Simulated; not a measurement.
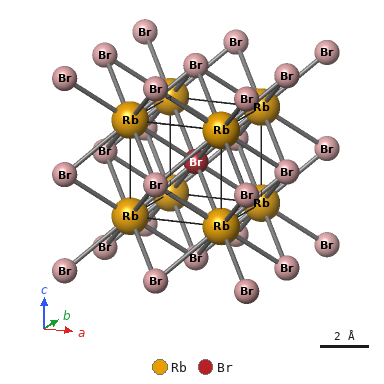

The figure gives a ball-and-stick picture of the atoms, viewed slightly off an axis. Lines trace the edges of the conventional unit cell. Bonded atoms from the next cells complete the picture, in fainter colours.

RbBr, caesium chloride (CsCl, B2) type, space group Pm-3m (No. 221), a = 4.201 Å, b = 4.201 Å, c = 4.201 Å, α = 90.00°, β = 90.00°, γ = 90.00°. Its origin is a structure type filled with these elements by a generator (whether the compound takes this form wasn't checked). The cell was then strained or its atoms displaced on purpose. The program was used for an electronic-structure calculation on it.

This one geometry was computed with an electronic-structure code (DFT, plane waves, PAW) at three levels of theory: PBE, r2SCAN and HSE06. It was relaxed with r2SCAN and then strained.

How does the band gap change with the level of theory?

Answer. PBE: a gap of 3.91 eV, indirect; r2SCAN: a gap of 4.63 eV, indirect; HSE06: a gap of 5.07 eV, indirect.

Collect the results in a table.

Answer.
| level | cutoff (eV) | k-mesh of the run's cell | gap (eV) | pressure (GPa) |
| --- | --- | --- | --- | --- |
| PBE | 420 | 6×6×6 | 3.91 | 0.0 |
| r2SCAN | 500 | 6×6×6 | 4.63 | -0.8 |
| HSE06 | 420 | 4×4×4 | 5.07 | -0.3 |

Gaps are taken on the k-mesh, the band path or extra points of each run.

Wall times with 2 atoms in the input: PBE single point, 0.72 s; r2SCAN single point, 1.5 s; HSE06 single point, 12 s. They ran on 4 threads of Arm Neoverse V1. Launch command: `dft run input.yaml --threads 4 --pin off --max-ram 3686MiB --backend cpu --events-out ev --progress --plain --runs-dir out`. Each time covers all that its run computed. The hosts were shared with other jobs. The program was a development build.
